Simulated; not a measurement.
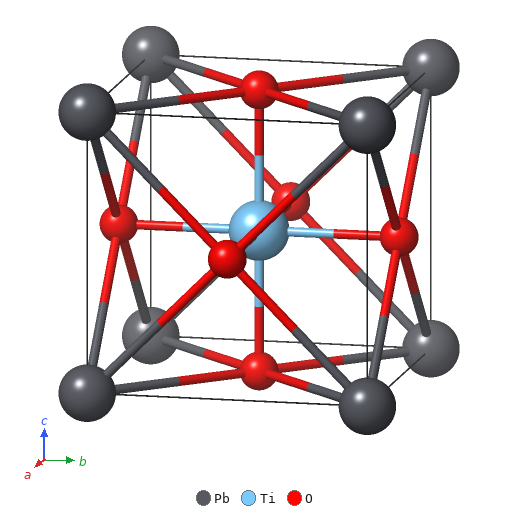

The figure gives a ball-and-stick picture of the atoms, viewed slightly off an axis. The parallelepiped is the conventional unit cell.

TiPbO₃, cubic perovskite, space group Pm-3m (No. 221), a = 3.935 Å, b = 3.935 Å, c = 3.935 Å, α = 90.00°, β = 90.00°, γ = 90.00°. Its origin is a structure type filled with these elements by a generator (whether the compound takes this form wasn't checked). Earlier steps of the study may have refined or changed the cell and positions. It was run through an electronic-structure code as a DFT input.

This one geometry was computed with an electronic-structure code (DFT, plane waves, PAW) at five levels of theory: r2SCAN, PBE0, PBE, HSE06 and PBE with spin-orbit coupling. It was relaxed beforehand with r2SCAN.

### Which level gives the highest pressure at this volume, and what does that say about its equilibrium volume?

Highest: PBE (4.4 GPa) and PBE with spin-orbit coupling (4.3 GPa), which points to the largest equilibrium volume. Lowest, with the smallest volume: PBE0 (-1.9 GPa) and HSE06 (-1.8 GPa). Levels within 0.5 GPa of each other can't be told apart.

### How does the band gap change with the level of theory?

PBE with spin-orbit coupling: a gap of 1.59 eV, indirect; PBE: a gap of 1.63 eV, indirect, though the smallest direct gap is only 5 meV larger; r2SCAN: a gap of 1.92 eV, indirect, though the smallest direct gap is only 5 meV larger; HSE06: a gap of 2.72 eV, indirect; PBE0: a gap of 3.43 eV, indirect.

### Collect the results in a table.

| level | cutoff (eV) | k-mesh of the run's cell | gap (eV) | pressure (GPa) |
| --- | --- | --- | --- | --- |
| r2SCAN | 500 | 6×6×6 | 1.92 | 0.0 |
| PBE0 | 420 | 4×4×4 | 3.43 | -1.9 |
| PBE | 420 | 6×6×6 | 1.63 | 4.4 |
| HSE06 | 420 | 4×4×4 | 2.72 | -1.8 |
| PBE with spin-orbit coupling | 420 | 6×6×6 | 1.59 | 4.3 |

Gaps are taken on the k-mesh, the band path or extra points of each run.

Run times: 5 timed runs behind this (inputs of 5 atoms) took 1.9 to 19 s of wall time each (median 3.5 s), on 2 threads of AMD EPYC 7R13 (Zen 3), plus one NVIDIA H100 GPU for 3 of the runs. Among them: PBE band structure, 1.9 s on 2 threads; r2SCAN single point, 2.8 s on 2 threads; PBE0 single point, 15 s on one NVIDIA H100 GPU, with 2 threads; HSE06 single point, 19 s on one NVIDIA H100 GPU, with 2 threads. Each time covers all that its run computed. The hosts were shared, so the times are rough. The program was a development build.
